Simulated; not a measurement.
System: fluorite-type MgF2, space group Fm-3m, 3 atoms in the primitive cell, relaxed with r2SCAN; cubic a = 4.923 Å. Starting point: PBE, built-in PAW set, no spin polarisation, no spin-orbit coupling, 6×6×6 k mesh, 420 eV cutoff, fixed occupations. Many-body step: G0W0 with empty bands 89, screening cutoff 120 eV and frequency treatment contour deformation.

In PBE the smallest gap over these k points is 6.49 eV, with direct gaps of 7.17 eV at Γ, 11.47 eV at X and 13.22 eV at L.

**What does G0W0 give?**

Over the k points that were corrected, the smallest gap goes from 6.49 eV in PBE (X to Γ) to 10.18 eV in G0W0 (X to Γ), a change of +3.69 eV (+57 %). Counted from the valence top, the lowest empty level moves by +3.69 eV at Γ, +3.53 eV at X and +3.94 eV at L; over the 13 points that were corrected the shifts run from +3.53 to +4.12 eV: a spread of 0.59 eV on a mean of 3.88 eV, so one scissor shift doesn't describe this level. Only two empty levels a point were corrected, so a higher one could drop under them. The top filled level also moves against the valence top, by −0.30 eV at L. Down to 1.9 eV under the top, the filled levels drop by about 0.16 eV more for each eV of depth, so the valence band is stretched by about 16 %.

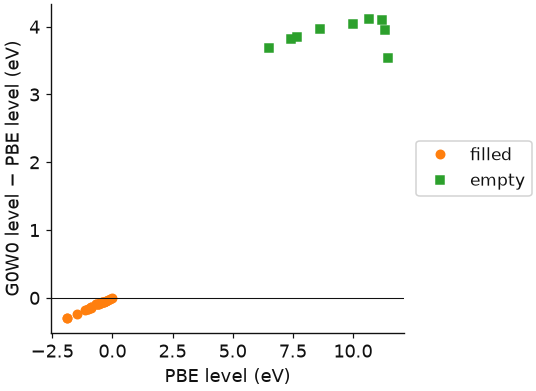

Change of each level from PBE to G0W0 against its PBE energy, both sets counted from their own valence top. Levels over 8 eV under the top or 5 eV above the conduction bottom aren't drawn.

```
k point  PBE direct gap (eV)  G0W0 direct gap (eV)
      Γ                 7.17                 10.95
      X                11.47                 15.00
      L                13.22                 17.46
```

The usual form of MgF2 is rutile. Bands, cutoffs and mesh are finite, so these values aren't at the basis limit.

The run behind this (3 atoms in its input) needed 28 s of wall time on 2 threads of Arm Neoverse V1, with a peak memory of 0.32 GiB. The command was `dft run input.yaml --threads 2 --pin off --max-ram 2211MiB --backend cpu --events-out ev --progress --plain --runs-dir out`. The host was shared, and the program was a development build.
